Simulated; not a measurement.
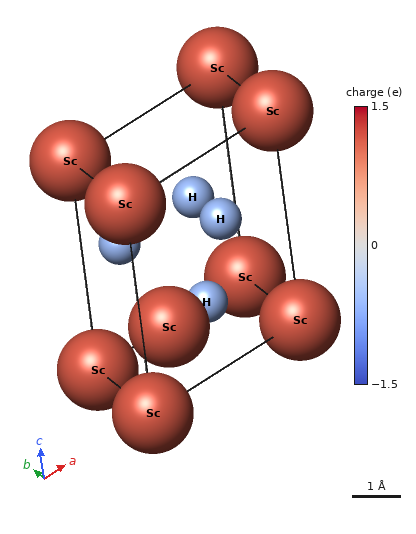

This spheres-only model is shown slightly off an axis. The simulation cell is drawn as a box. The atoms of this ScH₂ cell are coloured by their Bader charge.

Setup: DFT, PAW plane waves, r2SCAN; plane-wave cutoff 500 eV, a 9×9×9 mesh of k-points, Fermi-Dirac smearing of 0.022 eV, no spin polarisation. The pressure of the cell is -10 GPa.

**Which element is the most positive, and which the most negative?**

Most positive: Sc; most negative: H. Charges: about Sc +1.1 e; H -0.6 e.

The model is a generated cell, made by putting these elements into a known structure type (the compound may or may not exist in this form); its atoms and cell weren't optimised. A calculation with the program used it as input.

At this level of theory the cell isn't at rest (stretched, at -10 GPa), so its distances can differ from those at equilibrium, the more so the softer the solid.

Run time: the run behind this (6 atoms in its input) took 26 s of wall time on one thread (processor not recorded). The program was a development build.
